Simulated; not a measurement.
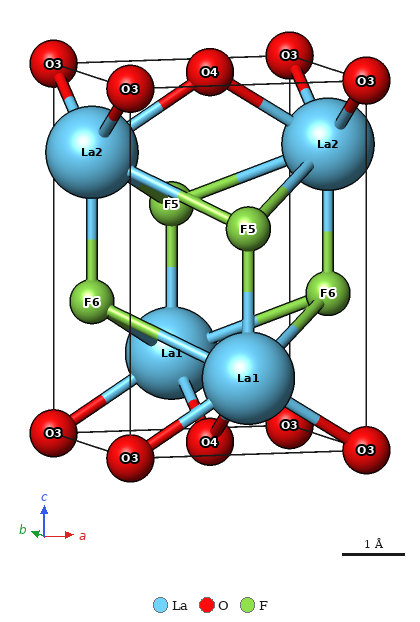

Fig. 1: The input geometry (ball-and-stick view of the cell of the calculation, seen slightly off an axis; atoms are numbered from 1 in the order of the input). An atom can appear more than once, as a periodic image.

# LaOF: density-of-states calculation (part 1 of 2)

LaOF (P4/nmm, 6 atoms in the cell), computed with DFT HSE06 form with exact-exchange fraction 0.3, scalar-relativistic, plane waves, PAW, no spin polarisation.

Figures and captions count atoms from 1; the log counts them from 0 in places.

**Output**
```
Warning: output.stress: scf.convergence.dr2_threshold = 1e-7 eV (the SCF's general default) is looser than the 6e-10 eV advised for a printed stress (1e-10 eV for each atom of the cell: 6). What an SCF threshold leaves in a stress goes as its square root, and in the free energy as the threshold itself, and one threshold admits the most on a small cell: of the crystals measured, under no hybrid functional and no lock of the moments, on runs that ended without the residual-converged pass, on stresses that held no estimate of that error, the worst erred by over 100 MPa in a component at 1e-7 eV an atom and by under 5 at 1e-10. Set scf.convergence.dr2_threshold to 6e-10 eV or tighter. The threshold is an SCF's pass mark: one that does not reach it within its budget of iterations ends unconverged, or closes short of it on a stop that the run arms, and scf.convergence.dr2_threshold's page says what that costs each kind of run
Warning: output.stress: scf.exx.energy_threshold = 1e-6 eV is looser than the 6e-8 eV advised for a stress under a hybrid functional (1e-8 eV for each atom of the cell: 6). Every SCF of the exchange loop can meet its threshold on dr2 while the loop round them stops early: no threshold on dr2 bounds what that leaves in the stress. Set scf.exx.energy_threshold to 6e-8 eV or tighter. The threshold is the loop's pass mark: a loop that does not reach it within its budget of cycles ends unconverged, and scf.exx.energy_threshold's page has the law
La: projections on atomic orbitals take those of the free atom [Kr 4d10] 4f0 5s2 5p6 5d1 6s2, of charge +0.00 (hamiltonian.pseudopotentials.projection_atoms); the dataset's partial waves leave at most 1.9e-5 of an orbital's norm unspanned inside its sphere
scf.n_extra_bands = 15 over 24 filled bands (N_el = 48.0): the run solves 39 bands
Engine: dft, aarch64-unknown-linux-gnu
Pseudopotentials: kind: paw
Pseudopotential: La, paw, valence charge 11, recommended cutoff 420 eV (normal), La.paw
Pseudopotential: O, paw, valence charge 6, recommended cutoff 420 eV (normal), O.paw
Pseudopotential: F, paw, valence charge 7, recommended cutoff 420 eV (normal), F.paw
Functional definition: unnamed
  parameter a_1 = 0.3
  parameter omega_1 = 0.20787/angstrom
  exchange = pbe_x + (-a_1)*pbe_x_sr(omega_1) + a_1*exact_x_sr(omega_1)
  correlation = pbe_c
Crystal: 6 atoms, lattice volume = 97.264 Å³
Basis set: ecut = 420 eV, 1901 PW (Γ), exchange–correlation on 54×54×90 points (8 copies of the dense FFT grid, shifted against one another)
Bands: 39, of which v1, the nominal top of the filled ones, is band 24 counted from 1 (23 counted from 0)
Symmetry: 16 space group operations
Space group: P4/nmm (ITA 129), of the structure as read, at distance tolerance 4.6e-5 Å
k-points: 12 of 32
Non-local potential: La, projectors of the file, l = 0: 3, l = 1: 2, l = 2: 2, l = 3: 3
Non-local potential: O, projectors of the file, l = 0: 2, l = 1: 2, l = 2: 1
Non-local potential: F, projectors of the file, l = 0: 2, l = 1: 2, l = 2: 1
PAW form: soft (Blöchl's): semilocal exchange-correlation on the pseudo side does not see the compensation charge
PAW frozen core: La, regenerated for the run's functional, and the local potential with it (the file was generated under x = pbe(κ = 0.804, μ = 0.2195149727645171), c = pbe(β = 0.06672455060314922))
PAW frozen core: O, regenerated for the run's functional, and the local potential with it (the file was generated under x = pbe(κ = 0.804, μ = 0.2195149727645171), c = pbe(β = 0.06672455060314922))
PAW frozen core: F, regenerated for the run's functional, and the local potential with it (the file was generated under x = pbe(κ = 0.804, μ = 0.2195149727645171), c = pbe(β = 0.06672455060314922))
PAW one-centre angular grid: La, 590 points (default); XC on 64 Gauss nodes
PAW one-centre angular grid: O, 110 points (default); XC on 96 Gauss nodes
PAW one-centre angular grid: F, 110 points (default); XC on 64 Gauss nodes
Initial density: superposition of atomic densities (neutral atoms: chi_scale 0, normalization atom), corrected by the library's trained network
Initial wavefunctions: pseudopotential atomic-orbital guess
Functional: x = pbe(κ = 0.804, μ = 0.2195149727645171), c = pbe(β = 0.06672455060314922), warm-up for x = pbe(κ = 0.804, μ = 0.2195149727645171) + 0.3 (exact − pbe) at short range (hse, ω = 0.20787 Å⁻¹), c = pbe(β = 0.06672455060314922)
SCF iter   1: F=—  HF=-15263.881246 eV  |F-HF|=—  |Δ(HF+E_count)|=         —  Δρ=2.62e-3  dr2=6.81e-3  ethr=1.77e-3  ⟨swp⟩=5.5  Hψ=2005  notcnv=0
preconditioner: auto → none  [insulator: Δε(μ)=4.438 eV  Ē_g=13.440 eV  σ=0.050 eV  W_gap=1.00  n_scr=20 (ndim 8)  ℏωp=25.0 eV  f_vac=0.035  D(μ)=0.00/eV (n_scr^D=0)]
SCF iter   2: F=—  HF=-15263.885099 eV  |F-HF|=—  |Δ(HF+E_count)|=   3.85e-3  Δρ=2.06e-3  dr2=3.48e-3  ethr=1.42e-5  ⟨swp⟩=4.5  Hψ=1636  notcnv=0  defer=2
SCF iter   3: F=-15263.884973 eV  HF=-15263.884770 eV  |F-HF|=2.03e-4  |Δ(HF+E_count)|=   3.29e-4  Δρ=8.82e-4  dr2=3.90e-4  ethr=7.25e-6  ⟨swp⟩=4.9  Hψ=953  notcnv=0  defer=1
SCF 1 stopped early in 3 iterations: F = -15263.884973 eV  dr2 = 3.90e-4
  greatest PAW one-centre occupation: 0.973 electrons in one spin orbital (limit 2), on the La atom at site 1 (counted from 0), in its partial waves of l = 0
Initial density: handed on by an earlier stage of this run
Initial wavefunctions: those handed on with the density
Functional: x = pbe(κ = 0.804, μ = 0.2195149727645171) + 0.3 (exact − pbe) at short range (hse, ω = 0.20787 Å⁻¹), c = pbe(β = 0.06672455060314922)
Exchange kernel: α = 0.3000, screened, ω = 0.2079 Å⁻¹, Wigner–Seitz truncation, v(0) = 1016.2214 eV·Å³, q-mesh 4×4×2, nearest image of the exchange supercell L = 12.04 Å, pair-density grid 24×24×30, without the augmentation charges, whose exchange is taken in its separable form by FFT convolution over the k-point mesh (sized by the pseudopotential files, 27×27×45 at the most), smooth part of the exact exchange by density-matrix convolution
Frozen-core exchange: fock
SCF iter   1: F=—  HF=-15274.190789 eV  |F-HF|=—  |Δ(HF+E_count)|=         —  Δρ=1.37e-2  dr2=3.04e-1  ethr=8.12e-6  ⟨swp⟩=12.4  Hψ=2884  notcnv=0
preconditioner: auto → none  [insulator: Δε(μ)=6.781 eV  Ē_g=18.231 eV  σ=0.050 eV  W_gap=1.00  n_scr=20 (ndim 8)  ℏωp=25.0 eV  f_vac=0.037  D(μ)=0.00/eV (n_scr^D=0)]
SCF iter   2: F=—  HF=-15274.103004 eV  |F-HF|=—  |Δ(HF+E_count)|=   8.78e-2  Δρ=1.12e-2  dr2=9.04e-2  ethr=8.12e-6  ⟨swp⟩=8.7  Hψ=2233  notcnv=0  defer=1
SCF iter   3: F=—  HF=-15274.084115 eV  |F-HF|=—  |Δ(HF+E_count)|=   1.89e-2  Δρ=2.76e-3  dr2=1.02e-2  ethr=8.12e-6  ⟨swp⟩=5.2  Hψ=1575  notcnv=0  defer=1
SCF iter   4: F=—  HF=-15274.131904 eV  |F-HF|=—  |Δ(HF+E_count)|=   4.78e-2  Δρ=2.31e-3  dr2=6.27e-3  ethr=8.12e-6  ⟨swp⟩=5.2  Hψ=1789  notcnv=0
iter 5 solved again at ethr=4.02e-7 eV; its pass at ethr=8.12e-6 eV (dr2=1.93e-4 eV) is discarded
SCF iter   5: F=—  HF=-15274.129845 eV  |F-HF|=—  |Δ(HF+E_count)|=   2.06e-3  Δρ=5.42e-4  dr2=2.75e-4  ethr=4.02e-7  ⟨swp⟩=2.4  Hψ=2052  notcnv=0
SCF iter   6: F=—  HF=-15274.130670 eV  |F-HF|=—  |Δ(HF+E_count)|=   8.24e-4  Δρ=4.66e-4  dr2=1.61e-4  ethr=4.02e-7  ⟨swp⟩=5.1  Hψ=1642  notcnv=0
SCF iter   7: F=-15274.130623 eV  HF=-15274.130622 eV  |F-HF|=7.64e-7  |Δ(HF+E_count)|=   4.75e-5  Δρ=5.62e-5  dr2=5.39e-6  ethr=3.29e-7  ⟨swp⟩=3.3  Hψ=838  notcnv=0
SCF 2 stopped early in 7 iterations: F = -15274.130623 eV  dr2 = 5.39e-6
  Residual-converged pass: ⟨swp⟩=5.0  Hψ=1367  notcnv=0  max |occ|·‖R‖ = 6.6e-6 eV (tolerance 6.7e-6 eV)  dr2=4.57e-6  dr2_onsite=1.96e-7  max |Δocc| = 0.0e0
  greatest PAW one-centre occupation: 0.978 electrons in one spin orbital (limit 2), on the La atom at site 1 (counted from 0), in its partial waves of l = 0
hybrid outer 1: dexx = +5.392e-2 eV, tail = 1.76e-4 eV
Exchange kernel: α = 0.3000, screened, ω = 0.2079 Å⁻¹, Wigner–Seitz truncation, v(0) = 1016.2214 eV·Å³, q-mesh 4×4×2, nearest image of the exchange supercell L = 12.04 Å, pair-density grid 24×24×30, without the augmentation charges, whose exchange is taken in its separable form by FFT convolution over the k-point mesh (sized by the pseudopotential files, 27×27×45 at the most), smooth part of the exact exchange by density-matrix convolution
Frozen-core exchange: fock
SCF iter   1: F=—  HF=-15274.128312 eV  |F-HF|=—  |Δ(HF+E_count)|=         —  Δρ=1.87e-4  dr2=4.07e-5  ethr=1.83e-6  ⟨swp⟩=7.3  Hψ=1665  notcnv=0
preconditioner: auto → none  [insulator: Δε(μ)=6.527 eV  Ē_g=17.624 eV  σ=0.050 eV  W_gap=1.00  n_scr=20 (ndim 8)  ℏωp=25.0 eV  f_vac=0.043  D(μ)=0.00/eV (n_scr^D=0)]
SCF iter   2: F=—  HF=-15274.128300 eV  |F-HF|=—  |Δ(HF+E_count)|=   1.14e-5  Δρ=6.00e-5  dr2=2.01e-6  ethr=8.27e-8  ⟨swp⟩=4.5  Hψ=931  notcnv=0
SCF iter   3: F=—  HF=-15274.128305 eV  |F-HF|=—  |Δ(HF+E_count)|=   4.91e-6  Δρ=2.14e-5  dr2=3.60e-7  ethr=3.22e-9  ⟨swp⟩=5.8  Hψ=1685  notcnv=0
SCF iter   4: F=—  HF=-15274.128305 eV  |F-HF|=—  |Δ(HF+E_count)|=   1.02e-7  Δρ=6.14e-6  dr2=2.72e-8  ethr=6.97e-10  ⟨swp⟩=3.8  Hψ=894  notcnv=0
SCF iter   5: F=—  HF=-15274.128305 eV  |F-HF|=—  |Δ(HF+E_count)|=   1.79e-7  Δρ=8.26e-6  dr2=5.80e-8  ethr=2.62e-11  ⟨swp⟩=10.5  Hψ=2250  notcnv=0  defer=15  reapply=1
SCF iter   6: F=-15274.128305 eV  HF=-15274.128305 eV  |F-HF|=9.09e-11  |Δ(HF+E_count)|=   1.69e-8  Δρ=4.66e-7  dr2=4.12e-10  ethr=2.62e-11  ⟨swp⟩=5.0  Hψ=1179  notcnv=0
SCF 3 converged in 6 iterations: F = -15274.128305 eV  dr2 = 4.12e-10
  Residual-converged pass: ⟨swp⟩=3.0  Hψ=1009  notcnv=0  max |occ|·‖R‖ = 7.2e-7 eV (tolerance 7.7e-7 eV)  dr2=4.31e-10  dr2_onsite=9.48e-12  max |Δocc| = 0.0e0
hybrid outer 2: dexx = +5.512e-6 eV, tail = 9.45e-8 eV, Δε = 8.62e-3 eV (about 2.44e-4 eV left of the loop's levels), ΔF = 7.78e-3 eV/Å (tail 1.39e-3)
Exchange kernel: α = 0.3000, screened, ω = 0.2079 Å⁻¹, Wigner–Seitz truncation, v(0) = 1016.2214 eV·Å³, q-mesh 4×4×2, nearest image of the exchange supercell L = 12.04 Å, pair-density grid 24×24×30, without the augmentation charges, whose exchange is taken in its separable form by FFT convolution over the k-point mesh (sized by the pseudopotential files, 27×27×45 at the most), smooth part of the exact exchange by density-matrix convolution
Frozen-core exchange: fock
SCF iter   1: F=—  HF=-15274.128305 eV  |F-HF|=—  |Δ(HF+E_count)|=         —  Δρ=2.56e-6  dr2=4.84e-9  ethr=9.84e-10  ⟨swp⟩=9.0  Hψ=1788  notcnv=0
preconditioner: auto → none  [insulator: Δε(μ)=6.534 eV  Ē_g=17.624 eV  σ=0.050 eV  W_gap=1.00  n_scr=20 (ndim 8)  ℏωp=25.0 eV  f_vac=0.043  D(μ)=0.00/eV (n_scr^D=0)]
SCF iter   2: F=-15274.128305 eV  HF=-15274.128305 eV  |F-HF|=1.64e-11  |Δ(HF+E_count)|=   1.57e-9  Δρ=3.99e-7  dr2=1.75e-10  ethr=9.73e-12  ⟨swp⟩=3.9  Hψ=1020  notcnv=0
SCF 4 converged in 2 iterations: F = -15274.128305 eV  dr2 = 1.75e-10
  Residual-converged pass: ⟨swp⟩=2.8  Hψ=1000  notcnv=0  max |occ|·‖R‖ = 1.7e-6 eV (tolerance 1.7e-6 eV)  dr2=1.77e-10  dr2_onsite=3.08e-11  max |Δocc| = 0.0e0
```

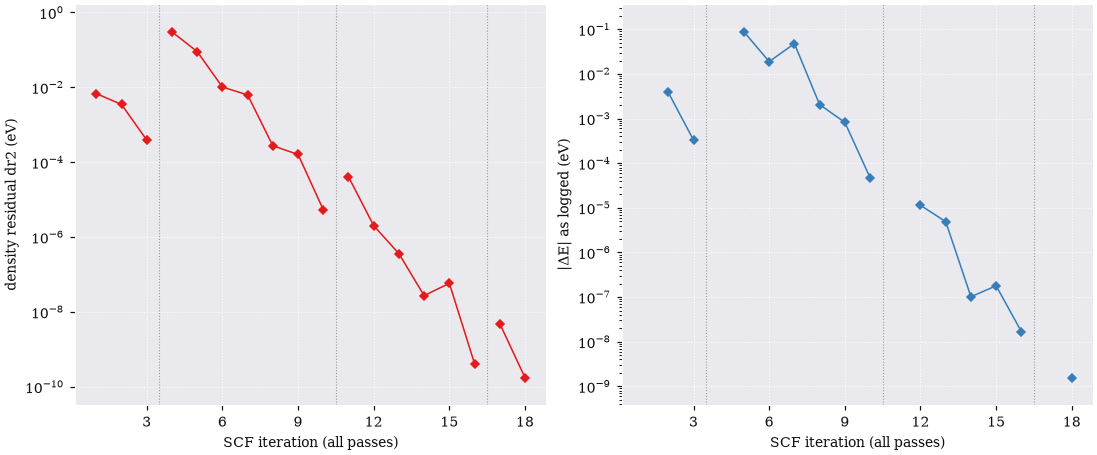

Fig. 2: Convergence of the self-consistent field: density residual dr2 and size of the energy change against the SCF iteration. The run starts with a semilocal functional; after that each stretch between dotted lines is one SCF of the hybrid functional between two exact rebuilds of the exchange operator by the outer loop. Early passes are stopped at a loose threshold. The passes take 3, 7, 6 and 2 iterations.

```
hybrid outer 3: dexx = +1.310e-9 eV, tail = 4.34e-10 eV, Δε = 1.16e-4 eV (about 1.38e-5 eV left of the loop's levels), ΔF = 2.02e-4 eV/Å (tail 1.11e-4)
hybrid SCF converged: 3 outer / 15 inner (+3 warm-up), last move |dexx| = 1.31e-9 eV, tail = 4.34e-10 eV
Stability not checked: this state was not tested for a lower state beside it, because the functional holds exact exchange (a hybrid, or Hartree-Fock), whose exchange loop this test does not read (fock_operator; see scf.lower_state_search)
Free energy (F): -15274.128305 eV
Frozen-core exchange: fock
Harris-Foulkes:  -15274.128305 eV  (|F-HF|=1.64e-11)
Internal energy: -15274.128305 eV  (E = F + TS)
E sigma→0 (E₀):  -15274.128305 eV
Fermi energy:    9.929345 eV
--- Per-component energies (eV) ---
  E_band       = -197.682896
  E_kinetic    = 1157.621450
  E_local      = -2463.058596  (includes V_loc(G=0)·N_el)
  E_nonlocal   = 424.745392
  E_hartree    = 908.307335
  E_xc         = -451.585640
  E_vxc        = -524.918320  (∫ρ·V_xc dr)
  E_exx        = -164.159462  (= α·E_x^exact, valence–valence)
  E_paw        = -11534.617472  (= ΣΔE_a)
  E_vpaw       = -280.377812  (= ΣTr[D̂ρ^β])
  E_aug_tail   = 0.008893  (compensation charges beyond the density's cutoff)
  E_ewald      = -3150.844454
  E_core_change = -0.545751  (= ΣΔE_core)
  E_smearing   = -0.000000  (= −TS)
  E_closure    = 0.000000  (closes the sum)
  Σ components = -15274.128305   (vs F -15274.128305, Δ=0.00e0)
```

Time and hardware: the run behind this (6 atoms in its input) took 9.4 s on 8 threads of Arm Neoverse V2, with a peak memory of 1.4 GiB. The command was `dft run input.yaml --threads 8 --pin off --max-ram 12288MiB --backend cpu --events-out ev --progress --plain --runs-dir out`. The host was shared, so the time is rough. The program was a development build.
